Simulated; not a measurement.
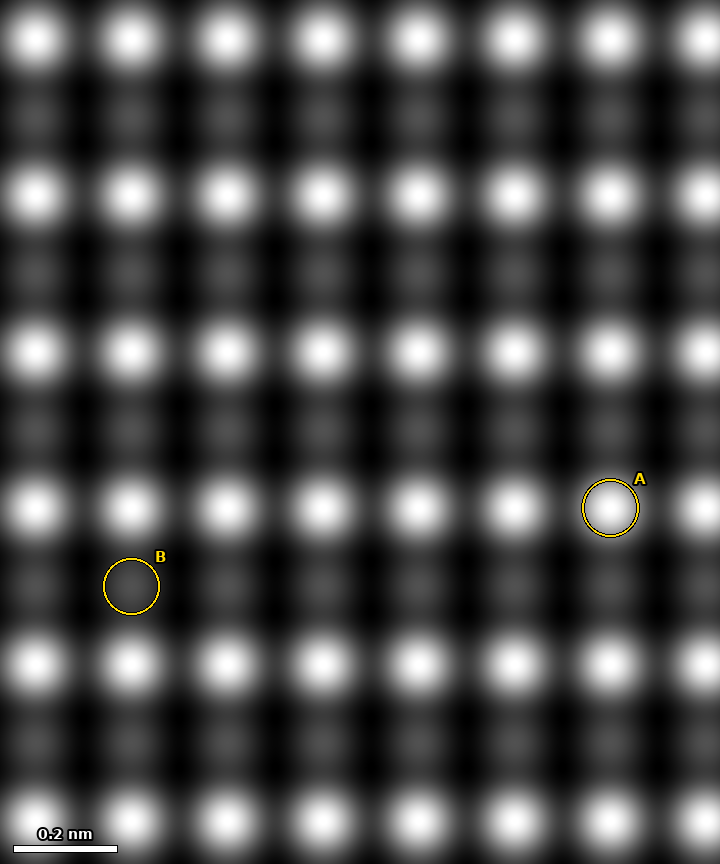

HAADF-like image of ScCd (Fm-3m, No. 225) along [211]. Simulated incoherent Z contrast: every atom adds Z^1.6 spread by a probe of 1.00 Å full width; channelling and multiple scattering are left out. The probe carries 25 % of its weight in a tail 2.5 times as wide. The display is stretched by a gamma of 0.8; percentages refer to the linear signal. Atomic positions: coordinates from a relaxation (final pressure about 34 GPa) with the program, DFT, PAW plane waves, pbe; the starting structure was generated, so it need not be a known form of this composition.

```xyz
8
Lattice="5.2677 0.0000 0.0000 0.0000 5.2677 0.0000 0.0000 0.0000 5.2677" Properties=species:S:1:pos:R:3 pbc="T T T"
Cd    0.0000    0.0000    0.0000
Sc    2.6338    0.0000    0.0000
Cd    0.0000    2.6338    2.6338
Sc    2.6338    2.6338    2.6338
Cd    2.6338    0.0000    2.6338
Sc    0.0000    0.0000    2.6338
Cd    2.6338    2.6338    0.0000
Sc    0.0000    2.6338    0.0000
```

Question: What lies under each ring?

Answer: A: Cd (1 Cd per 6.45 Å along the beam; the brightest kind). B: Sc (1 Sc per 6.45 Å along the beam; about 25 % of the brightest peak). Brightness is counted from the darkest point of the image.

The run behind this (2 atoms in its input) took 5.3 s (wall time) on 2 threads of Intel Xeon 6975P-C (Granite Rapids). The command was `dft run input.yaml --threads 2 --pin off --max-ram 3584MiB --backend cpu --events-out ev --progress --plain --runs-dir out`. The host was shared, and the program was a development build.
